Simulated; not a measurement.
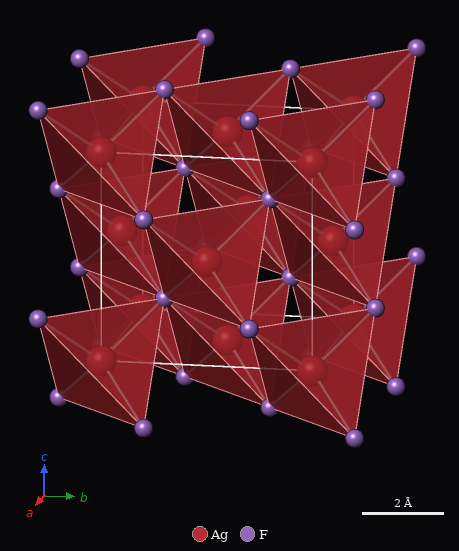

Reference structure: solid AgF (built on the zincblende type) at its r2SCAN-relaxed geometry. The picture is a polyhedral view of the conventional cell (4 times the calculation's cell), seen slightly off an axis. Lengths and directions refer to the drawn axes.

Theory: DFT, PBE, plane waves, PAW. (plane-wave cutoff 420 eV; k-point mesh 8 × 8 × 8; occupations fermi dirac; smearing width 0.02 eV; no spin polarisation)

Now this is done to it. The cell is strained by +2.0 % along b and none across it (volume +2.0 %). The atoms were relaxed with r2SCAN under that strain, and this is a single point on that geometry.

Input
```yaml
crystal:
  lattice:
    - [0.0, 2.6741814776, 2.7276651071]
    - [2.6741814776, 0.0, 2.7276651071]
    - [2.6741814776, 2.6741814776, 0.0]
  atoms:
    - { symbol: Ag, position: [0.0, 0.0, 0.0] }
    - { symbol: F, position: [0.25, 0.25, 0.25] }
kpoints:
  mp_grid: { grid: [8, 8, 8] }
  band_path:
    path:
      - [0.0, 0.0, 0.0]
      - [-0.5, -0.5, 0.0]
      - [-0.375, -0.375, 0.25]
      - [-0.375, 0.0, 0.375]
      - [0.0, 0.0, 0.5]
      - [-0.5, -0.25, 0.25]
    npoints: 1
hamiltonian:
  xc: pbe
scf:
  occupations: { method: fermi_dirac, width: 0.02 }
  n_extra_bands: 4
output:
  forces: true
  stress: true
  eigenvalues: true
```

Command:
```bash
dft run input.yaml --threads 4 --pin off --max-ram 4608MiB --backend cpu --events-out ev --progress --plain --runs-dir out
```

Question: What does the calculation give for the changed structure?

Answer: Energy change: −6.1 meV per atom. Pressure: 3.0 GPa before, 2.0 GPa after. All forces vanish by symmetry. The band gap goes from 0.07 to 0.11 eV. Among the bonded contacts that change: Ag–F 2.316 → 2.331 Å. The space group (tolerance 0.01 Å) goes from F-43m (No. 216) to I-4m2 (No. 119).

The changed structure in the same view:

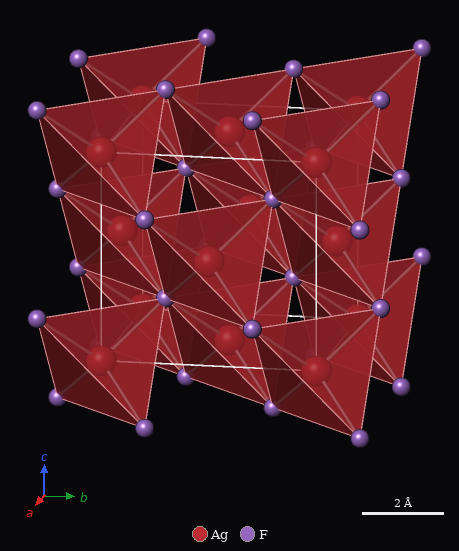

Run times: of two timed runs behind this (PBE single point; inputs of 2 atoms), the shorter took 1.4 s of wall time and the longer 1.8 s, on 4 threads of Intel Xeon Platinum 8259CL (Skylake/Cascade Lake). The hosts were shared, and the program was a development build.
